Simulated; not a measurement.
Zn (Fm-3m, No. 225): the geometry given to an electronic-structure calculation, possibly off equilibrium; the starting structure was generated, so it need not be a known form of this composition.

```yaml
crystal:
  lattice:
    - [3.92580, 0.00000, 0.00000]
    - [0.00000, 3.92580, 0.00000]
    - [0.00000, 0.00000, 3.92580]
  atoms:
    - { symbol: Zn, position: [0.00000, 0.00000, 0.00000] }
    - { symbol: Zn, position: [0.00000, 0.50000, 0.50000] }
    - { symbol: Zn, position: [0.50000, 0.00000, 0.50000] }
    - { symbol: Zn, position: [0.50000, 0.50000, 0.00000] }
```

### What will a projected-potential map along [110] show? Computed as the sum of neutral-atom potentials (tabulated electron scattering factors, B = 0.5 Å²) projected along the beam and smoothed by 0.25 Å; brighter is more positive.

The columns repeat on a centred rectangular net of 2.78 × 3.93 Å (plane group c2mm). All columns are alike (Zn). The shortest distance between visible columns is 2.40 Å in projection. Along the beam the structure repeats every 2.78 Å (by the cell; the image doesn't show it).

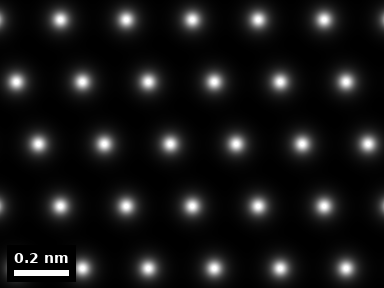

The simulated image.

### What mean inner potential do neutral atoms give for this crystal?

About 19 V (the sum of the forward scattering factors over the cell volume; bonding usually lowers the true value).

Timing: the PBE single point behind this needed 0.26 s on 4 threads (processor not recorded). The program was a development build.
